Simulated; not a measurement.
RhO2

```cif
data_structure
_symmetry_space_group_name_H-M 'P 1'
_symmetry_Int_Tables_number 1
_cell_length_a 4.4855
_cell_length_b 4.4855
_cell_length_c 3.0866
_cell_angle_alpha 90.000
_cell_angle_beta 90.000
_cell_angle_gamma 90.000
_cell_volume 62.10
loop_
_atom_site_label
_atom_site_type_symbol
_atom_site_fract_x
_atom_site_fract_y
_atom_site_fract_z
_atom_site_occupancy
Rh1 Rh 0.00000 0.00000 0.00000 1
Rh2 Rh 0.50000 0.50000 0.50000 1
O1 O 0.30656 0.30656 0.00000 1
O2 O 0.19344 0.80656 0.50000 1
O3 O 0.69344 0.69344 0.00000 1
O4 O 0.80656 0.19344 0.50000 1
```

Space group P4₂/mnm; built by placing these elements on a known structure type; computed without spin polarisation.

Method: DFT, PAW plane waves, r2SCAN.

Core electrons are frozen (PAW), and the valence fields are smoothed inside the atomic spheres.

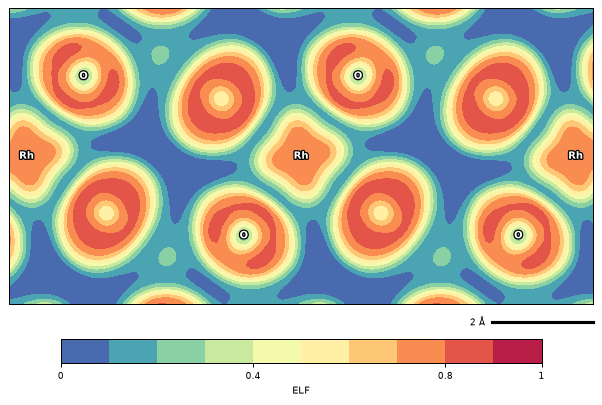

Figure 1. ELF on the (111) plane of the conventional cell.

> Read the bonding off the picture.

- The section cuts through Rh and O sites.
- Atoms just off the plane (O, 0.3 Å away) can leave unmarked features too.
- Rh–O (1.94 Å): the ELF peaks at about 0.85 in the valence shell of O, 0.6 Å from its nucleus, and is about 0.20 at the midpoint.
- The features right at Rh lie inside the PAW spheres, where the map follows smoothed inner orbitals and isn't to be read closely.

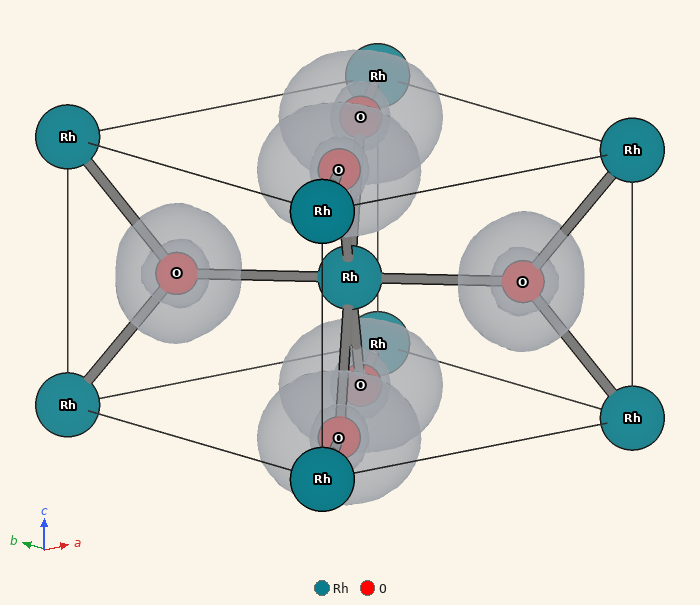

Figure 2. Isosurface of the ELF at 0.7 (grey), seen at an oblique angle. Only the valence region is drawn (cores and ρ < 0.01 e/Å³ removed). Sticks mark near contacts.

> What do the ELF domains correspond to?

The ELF exceeds this value in four regions wrapped around O (the valence shell of each), counted in one cell of 6 atoms. Regions shared between cells count once.

> What Bader charges does the calculation give?

Electrons move from Rh towards O. Bader charges: Rh +1.71 and O −0.85 e.

Timing: the run behind this (6 atoms in its input) took 71 s on 2 threads of Intel Xeon Platinum 8259CL (Skylake/Cascade Lake). Launch command: `dft run input.yaml --threads 2 --pin off --max-ram 3584MiB --backend cpu --events-out ev --progress --plain --runs-dir out`. The host was shared, so the time is rough. The program was a development build.
